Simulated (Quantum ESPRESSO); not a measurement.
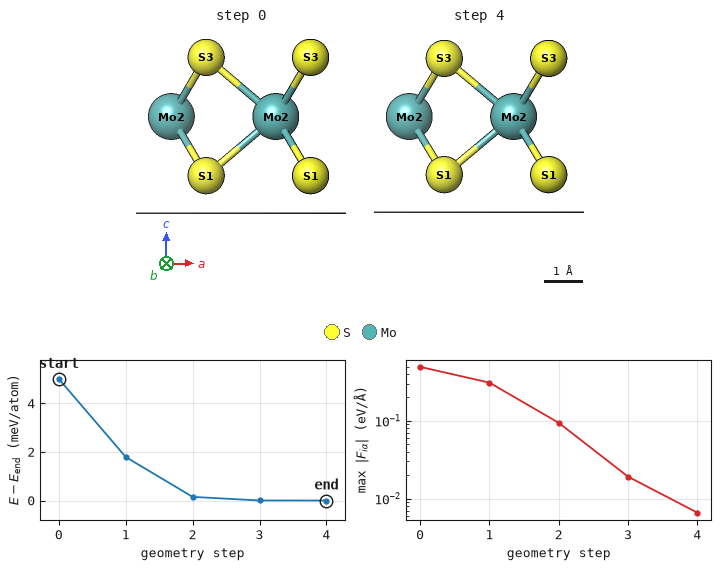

First and last geometry of a relaxation of a free-standing layer of MoS2 (a generated structure, set up in Amm2), with the history of the run. The picture is a ball-and-stick view of the 2 × 2 repeat of the cell, outlined in the plane, without the vacuum, seen along the b axis.

The run lets the atoms move in a fixed cell.

These are results of Kohn-Sham DFT of a periodic cell, LDA, PseudoDojo 0.4.1 SR LDA standard in Quantum ESPRESSO, not measurements.

Input
```
&CONTROL
  calculation = 'relax'
  prefix = 'pwscf'
  outdir = './tmp'
  pseudo_dir = './pseudo'
  tprnfor = .true.
  disk_io = 'low'
  nstep = 40
  forc_conv_thr = 0.0004
  etot_conv_thr = 1d-05
/
&SYSTEM
  ibrav = 0
  nat = 3
  ntyp = 2
  ecutwfc = 80
  nbnd = 20
  occupations = 'smearing'
  smearing = 'gaussian'
  degauss = 0.00146997
/
&ELECTRONS
  conv_thr = 6d-10
  electron_maxstep = 120
  mixing_beta = 0.5
/
&IONS
  ion_dynamics = 'bfgs'
/
ATOMIC_SPECIES
S     32.0600 S.upf
Mo    95.9500 Mo.upf
CELL_PARAMETERS angstrom
   3.2242200000    0.0000000000    0.0000000000
  -1.6121100000    2.6827561754    0.0000000000
   0.0000000000    0.0000000000   21.1300000000
ATOMIC_POSITIONS crystal
S      0.6666666667    0.3333333333    0.4259346900
Mo     0.3333333333    0.6666666667    0.5000000000
S      0.6666666667    0.3333333333    0.5740653100
K_POINTS automatic
10 10 1 0 0 0
```

Launched with:
```bash
OMP_NUM_THREADS=1 pw.x -in pw.in > pw.out
```

**What do the curves and the structures tell?**

It converged. The largest moves relative to the structure's centre, 0.027 Å, are those of S1 and S3. S1 goes at 10° to the normal (+c side). By element the largest moves are S 0.027 Å, Mo 0.009 Å. The cell doesn't change. Some distances before and after: Mo2–S3 2.418 → 2.396 Å, Mo2–S3 (another image) 2.377 → 2.370 Å. Over 4 geometry steps the energy falls by 5.0 meV per atom. The largest force component goes from 0.49 to 0.0066 eV/Å. Cost: 13 min on 1 thread of Intel(R) Xeon(R) Platinum 8259CL CPU @ 2.50GHz (Skylake/Cascade Lake), with other jobs on the host, peak memory 0.28 GiB.

Quantum ESPRESSO was version 7.5.
